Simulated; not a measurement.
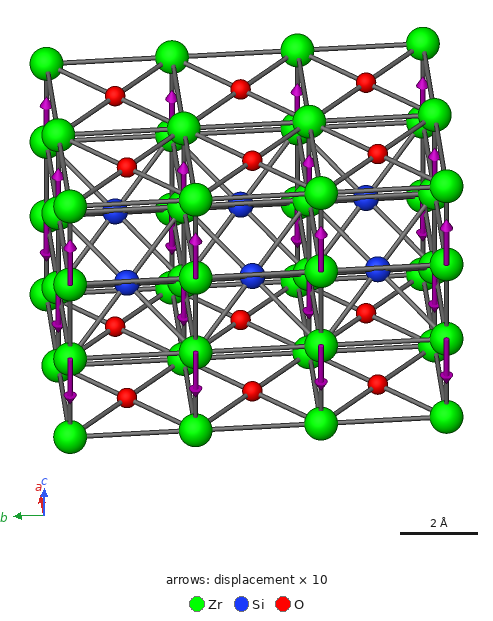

A relaxation of crystalline Zr3SiO (a generated structure, set up in P4/mmm) (coarse preliminary run). The starting structure is drawn; purple arrows show the displacements (the part carried along by the change of the cell is left out), 10 times their true length.

Style: ball-and-stick. Shown: the cell of the calculation, repeated 2 × 3 × 1 with one cell outlined, from a free direction.

Level of theory: DFT PBE, scalar-relativistic, plane waves, PAW. (plane-wave cutoff 420 eV; k-point mesh 6 × 6 × 4; occupations gaussian; smearing width 0.1 eV; no spin polarisation; cell and atoms relaxed; force threshold 0.04 eV/Å; at most 70 steps)

**Which element moves most?**

Zirconium: up to 0.14 Å, against 0.00 Å for silicon.

**What happened in the run?**

Over 10 accepted moves (13 points after the start) the energy falls by 3.700 eV per cell of the calculation. Largest force component: 0.98 eV/Å at the start, 0.0093 eV/Å at the end. The pressure goes from 27.21 to −0.28 GPa. The line search rejected the trial step at point 7 of the run, counted from 0. The SCF was repeated twice at an unchanged geometry on a basis and grid sized afresh for the cell, which shifted the energy by 0.316 eV per cell of the calculation at most. The largest moves relative to the cell, 0.14 Å, are those of Zr atoms. Si and O stay in place. The drawn cell changes as follows: a = b 3.277 → 3.064 Å (−6.5 %), c 7.287 → 10.159 Å (+39.4 %); the volume changes by +21.9 %. Near-neighbour distances that change, for instance: Zr–Zr 2.354 → 3.570 Å, Zr–Zr 2.467 → 3.295 Å, Zr–Zr 3.277 → 3.064 Å, Si–Zr 2.599 → 2.807 Å. Near contacts open: Zr–Zr (2.35 → 3.57 Å). The space group stays P4/mmm (No. 123).

The PBE cell relaxation behind this (5 atoms in its input) took 65 s on one thread of Arm Neoverse V1, with a peak memory of 0.4 GiB. Launch command: `dft run input.yaml --threads 1 --pin off --max-ram 2560MiB --backend cpu --events-out ev --progress --plain --runs-dir out`. The host was shared, so the time is rough. The program was a development build.
